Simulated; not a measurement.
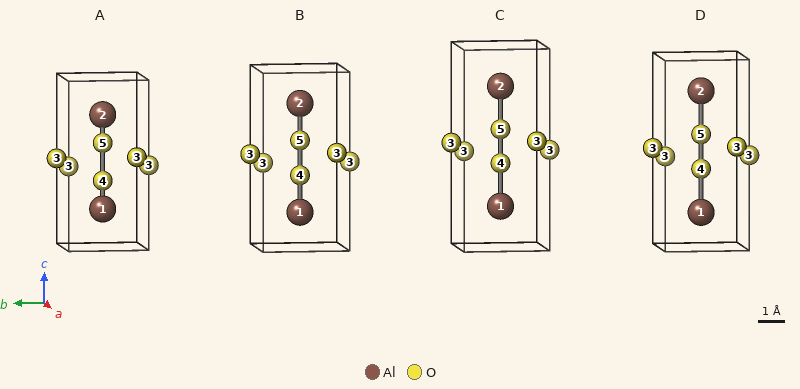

4 geometries from one relaxation of solid Al2O3 (a generated structure, set up in P4/mmm) (coarse preliminary run), in shuffled order. A ball-and-stick model of the cell of the calculation, seen from a free direction.

Method: DFT PBE, scalar-relativistic, plane waves, PAW. (plane-wave cutoff 420 eV; k-point mesh 6 × 6 × 4; occupations gaussian; smearing width 0.1 eV; collinear spin; cell and atoms relaxed; force threshold 0.04 eV/Å; at most 70 steps)

Q: Put them in the order of the run, from the start to the converged end.

A: A, B, D, C. They are steps 0, 2, 4, 14, at +27.205 eV per cell of the calculation, +1.816 eV per cell of the calculation, +0.242 eV per cell of the calculation relative to the last. The largest moves relative to the cell, 0.21 Å, are those of O4 and O5. O4 goes along +c. Largest moves by element: O 0.21 Å, Al 0.16 Å. Cell: a = b 3.207 → 3.414 Å (+6.5 %), c 6.756 → 8.017 Å (+18.7 %). Volume +34.5 %. Among the contacts that change: Al1–O4 1.123 → 1.708 Å, O4–O5 1.499 → 1.349 Å. The space group stays P4/mmm (No. 123). The energy falls by 27.205 eV per cell of the calculation in 11 accepted moves (14 points after the start). The largest force component goes from 87 to 0.01 eV/Å. Pressure: 148.30 GPa at the start and 0.25 GPa at the end. The line search rejected the trial step at point 12 of the run, counted from 0. The SCF was repeated twice at an unchanged geometry on a basis and grid sized afresh for the cell, which shifted the energy by 0.120 eV per cell of the calculation at most. The run took 3.4 min on 1 thread of Intel(R) Xeon(R) Processor @ 2.50GHz (Skylake/Cascade Lake), on a shared host, peak memory 0.42 GiB.

Limits of the set-up: without a dispersion correction the spacing of layers or molecules that only dispersion holds together is unreliable.
